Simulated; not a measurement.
System: TiO₂, space group C2/m (No. 12) (cell built by us, not taken from a database).

Input file:
```
crystal:
  lattice:
    - [4.4973398945, -1.4941260496, -0.0127869157]
    - [4.4973398945, 1.4941260496, -0.0127869157]
    - [-0.8970869525, 0.0, 5.0813390952]
  atoms:
    - { symbol: Ti, position: [0.2733651595, 0.2733651595, 0.2624554042] }
    - { symbol: Ti, position: [0.7266348405, 0.7266348405, 0.7375445958] }
    - { symbol: O, position: [0.6429369972, 0.6429369972, 0.3806057525] }
    - { symbol: O, position: [0.1389997435, 0.1389997435, 0.8844107264] }
    - { symbol: O, position: [0.3570630028, 0.3570630028, 0.6193942475] }
    - { symbol: O, position: [0.8610002565, 0.8610002565, 0.1155892736] }
basis:
  ecutwfc: 420
kpoints:
  mp_grid: { grid: [8, 8, 6] }
hamiltonian:
  xc: pbe
  dispersion: d3bj
scf:
  occupations: { method: fixed }
output:
  eigenvalues: true
phonons:
  method: dfpt
  dielectric: true
  rigid_motions: translations
  eigenvectors: true
```

Run as:
```bash
dft run input.yaml --threads 1 --pin off --max-ram 2560MiB --backend cpu --events-out ev --progress --plain --runs-dir out
```

How it was computed, with an electronic-structure code: Born effective charges by linear response at the zone centre, in units of the proton charge, Cartesian axes of the given cell; plane waves with PAW datasets. Level: PBE with D3(BJ), no spin polarisation.

- wave cutoff: 420 eV
- k mesh: 8×8×6
- occupations: fixed
- pressure: 0 GPa

What does the calculation give for the mean Born effective charge of each atom? The cases: Ti 1; Ti 2; O 1; O 2; O 3; O 4.

Ti 1 and Ti 2 share the largest size, 5.09 e, and the charges add up to 0.00 e. Ti 1 and Ti 2 are equally anisotropic; for Ti 1: its diagonal components run from 2.29 to 6.71 e.

| atom | mean Born effective charge (e) | Born charge xx (e) | Born charge zz (e) |
| --- | --- | --- | --- |
| Ti 1 | 5.09 | 2.287 | 6.270 |
| Ti 2 | 5.09 | 2.287 | 6.270 |
| O 1 | −2.33 | −1.220 | −3.152 |
| O 2 | −2.76 | −1.067 | −3.118 |
| O 3 | −2.33 | −1.220 | −3.152 |
| O 4 | −2.76 | −1.067 | −3.118 |

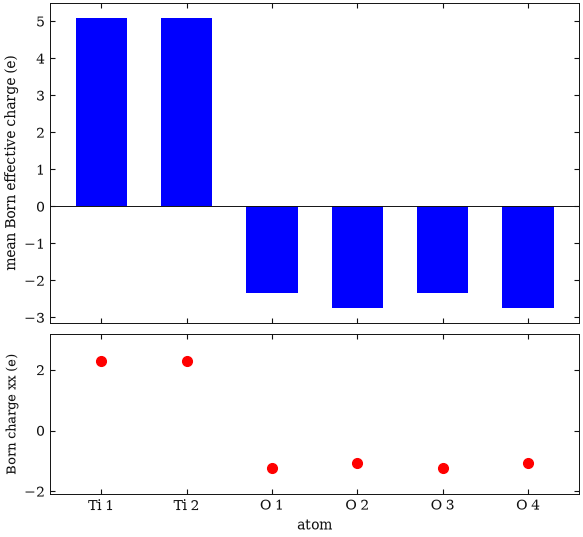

Timing: the PBE+D3(BJ) phonon run behind this took 11 min (wall time) on one thread of Arm Neoverse V2, with a peak memory of 1.8 GiB. The host was shared, so the time is rough. The program was a development build.
